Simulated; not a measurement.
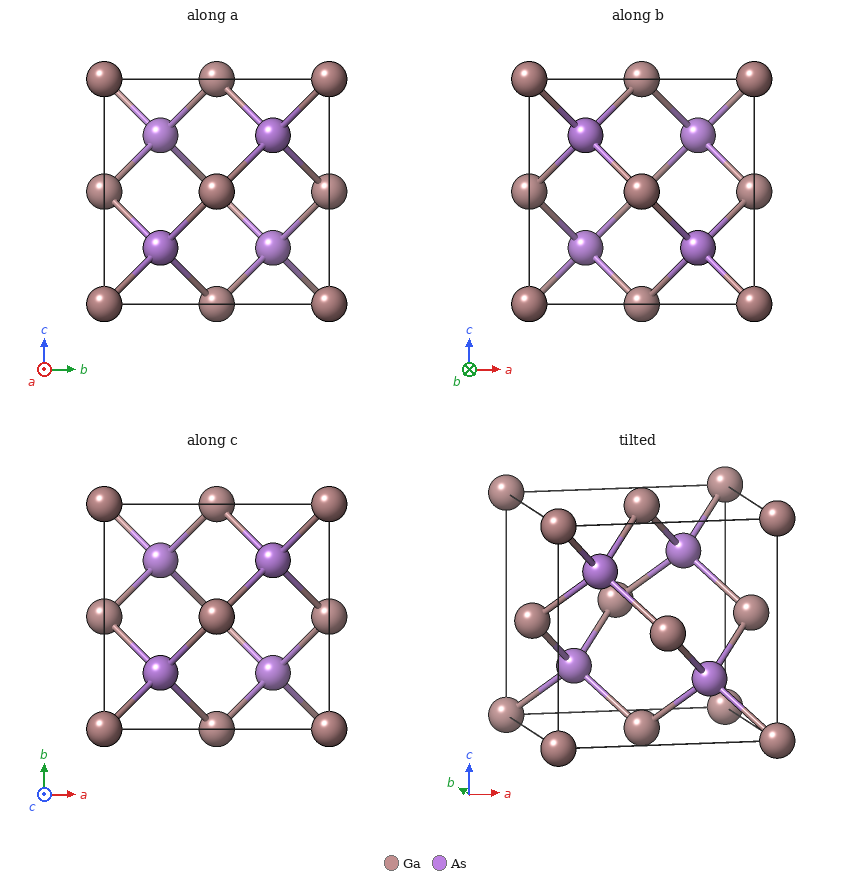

View along the a axis, along the b axis, along the c axis and slightly off an axis, drawn as a ball-and-stick model. The edges of the conventional unit cell are marked.

Lattice parameters: a = 5.6662 Å, b = 5.6662 Å, c = 5.6662 Å, α = 90.000°, β = 90.000°, γ = 90.000°.

Set out the cell and atoms as a CIF with its space group and independent sites.

Answer.
```cif
data_structure
_symmetry_space_group_name_H-M 'F -4 3 m'
_symmetry_Int_Tables_number 216
_cell_length_a 5.6662
_cell_length_b 5.6662
_cell_length_c 5.6662
_cell_angle_alpha 90.000
_cell_angle_beta 90.000
_cell_angle_gamma 90.000
_cell_volume 181.92
loop_
_atom_site_label
_atom_site_type_symbol
_atom_site_symmetry_multiplicity
_atom_site_Wyckoff_symbol
_atom_site_fract_x
_atom_site_fract_y
_atom_site_fract_z
_atom_site_occupancy
Ga1 Ga 4 a 0.0000 0.0000 0.0000 1
As1 As 4 d 0.2500 0.2500 0.7500 1
```

The structure was taken from a structure type filled with these elements by a generator (whether the compound takes this form wasn't checked). Earlier steps of the study may have refined or changed the cell and positions. An electronic-structure calculation with the program was run on it.
